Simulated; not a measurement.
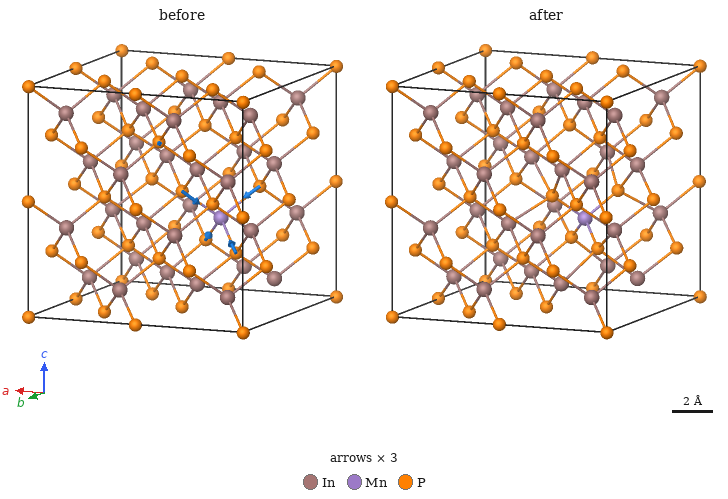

The structure of a defect cell of composition In$_{31}$MnP$_{32}$ (cell charge +2) before (left) and after (right) a relaxation, at one scale. The blue arrows give the displacements, magnified 3 times.

The picture is a ball-and-stick view of the cell of the calculation (origin shifted), seen from a free direction.

These are results of DFT, PBEsol, PAW, plane waves, not measurements. Settings: plane-wave cutoff 420 eV; k-point mesh 1 × 1 × 1; mesh shifted by (0.25, 0.25, 0.25); no spin polarisation; atoms relaxed in a fixed cell; force threshold 0.03 eV/Å; at most 80 steps.

Question: Describe what moved and what it gained.

Answer: The atom that moves furthest is a P atom (0.41 Å along [−1 −1 −1]). By element the largest moves are P 0.41 Å, In 0.08 Å, Mn 0.04 Å. The cell doesn't change. Some distances before and after: Mn–P 2.553 → 2.172 Å, Mn–P 2.568 → 2.204 Å, Mn–P 2.524 → 2.205 Å, In–P 2.531 → 2.674 Å. Among the angles between lasting bonds that change: In–P–In 109.9° → 101.5°, In–P–In 109.9° → 101.6°, In–P–Mn 107.8° → 115.9°. The energy falls by 2.233 eV per cell of the calculation in 4 geometry steps. Largest force component: 1.5 eV/Å at the start, 0.0069 eV/Å at the end.

Limits of the set-up: an element that often carries a moment was run without spin polarisation; the cell is charged, on a uniform background, and energies carry no finite-size correction.

Run time: the PBEsol relaxation behind this (64 atoms in its input) took 6.8 s of wall time on one NVIDIA GB200 GPU, with 8 threads of Arm Neoverse V2. Launch command: `dft run in.yaml --threads 8 --pin off --max-ram 118750MiB --runs-dir r --events-out ev --progress --plain --backend cuda --devices 0, --max-vram 170GiB`. The host was shared, and the program was a development build.
